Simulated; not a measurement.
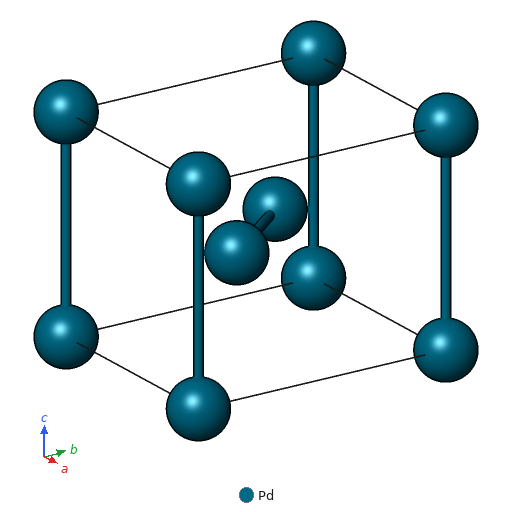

System: Pd, space group P6/mmm (No. 191). The picture shows the conventional cell.

Starting cell:
```cif
data_structure
_symmetry_space_group_name_H-M 'P 1'
_symmetry_Int_Tables_number 1
_cell_length_a 4.5043
_cell_length_b 4.5043
_cell_length_c 2.6802
_cell_angle_alpha 90.000
_cell_angle_beta 90.000
_cell_angle_gamma 120.000
_cell_volume 47.09
loop_
_atom_site_label
_atom_site_type_symbol
_atom_site_fract_x
_atom_site_fract_y
_atom_site_fract_z
_atom_site_occupancy
Pd1 Pd 0.00000 0.00000 0.00000 1
Pd2 Pd 0.33333 0.66667 0.50000 1
Pd3 Pd 0.66667 0.33333 0.50000 1
```

One of the inputs:
```
crystal:
  lattice:
    - [4.4434295558, 0.0, 0.0]
    - [-2.2217147779, 3.8481228752, 0.0]
    - [0.0, 0.0, 2.6439339183]
  atoms:
    - { symbol: Pd, position: [0.0, 0.0, 0.0] }
    - { symbol: Pd, position: [0.3333333333, 0.6666666667, 0.5] }
    - { symbol: Pd, position: [0.6666666667, 0.3333333333, 0.5] }
hamiltonian:
  xc: pbe
  pseudopotentials:
    kind: paw
    paw:
      Pd: "pseudopotentials/Pd.paw"
basis:
  ecutwfc: 420
  fft_grid_basis: typed
kpoints:
  mp_grid: { grid: [11, 11, 15], shift: [0, 0, 0] }
magnetization:
  spin_polarized: false
scf:
  occupations: { method: fermi_dirac, width: 0.1 }
output:
  stress: true
```

How it was computed, with an electronic-structure code: plane-wave DFT, scalar-relativistic PAW made under PBE with cores redone for the functional, no dispersion; the given relaxed cell is scaled uniformly, energy at zero smearing counts from the unscaled cell, pressure at the given Fermi-Dirac smearing is positive in compression. Level: PBE, no spin polarisation.

- wave cutoff: 420 eV
- smearing width: 0.1 eV
- k mesh: 11×11×15

V(given) is 15.70 Å³/atom.

Describe the result: the energy change per atom against V/V(given). The V/V(given) takes the values 0.88, 0.92, 0.96, 1.00, 1.04, 1.08, 1.12.

A third-order Birch–Murnaghan fit gives V0 = 15.67 Å³/atom, B0 = 159 GPa and B′ = 5.5. The energy change per atom is 144 meV at V/V(given) 0.88 and 90 meV at 1.12; the lowest computed point is at V/V(given) 1.00 (0 meV), in a single well.

| V/V(given) | energy change per atom (meV) |
| --- | --- |
| 0.88 | 144 |
| 0.92 | 57 |
| 0.96 | 13 |
| 1.00 | 0 |
| 1.04 | 12 |
| 1.08 | 44 |
| 1.12 | 90 |

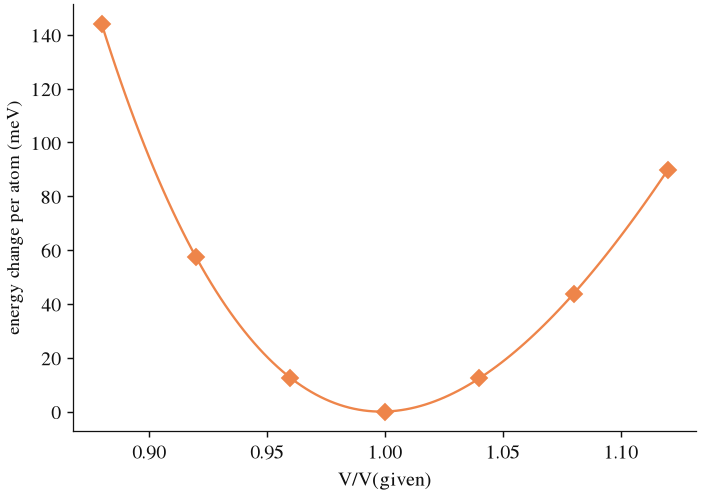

Run times: 7 timed runs behind this (PBE equation of state; inputs of 3 atoms) needed 14 to 20 s of wall time each (median 17 s), on one thread (processor not recorded). The program was a development build.
